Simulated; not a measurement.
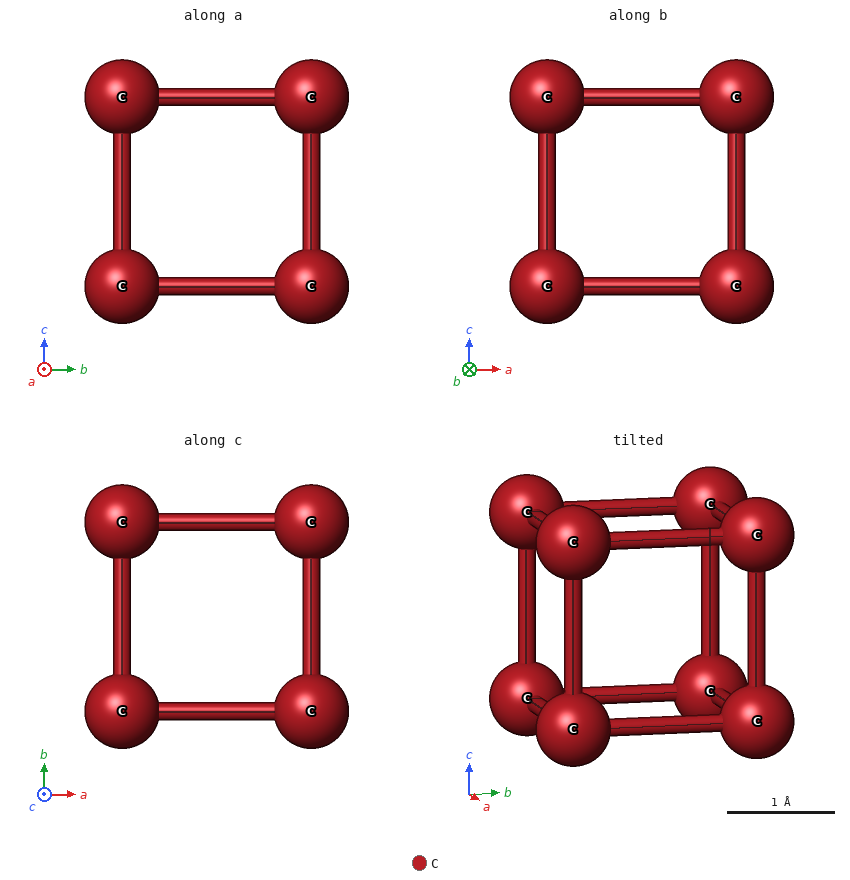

Ball-and-stick drawing of the structure, looking along the a axis, along the b axis, along the c axis and slightly off an axis. The parallelepiped is the conventional unit cell.

Lattice parameters: a = 1.776 Å, b = 1.776 Å, c = 1.776 Å, α = 90.00°, β = 90.00°, γ = 90.00°.

**Express the structure as a table of Wyckoff sites.**

Space group Pm-3m (No. 221).
```json
{"atom": "C", "site": "1a", "x": "0.0000", "y": "0.0000", "z": "0.0000"}
```

The cell started as a structure type filled with this element by a generator (whether the element takes this form wasn't checked). Earlier steps of the study may have refined or changed the cell and positions. An electronic-structure calculation with the program was run on it.

The run behind this took 3.2 s of wall time on one thread (processor not recorded). The program was a development build.
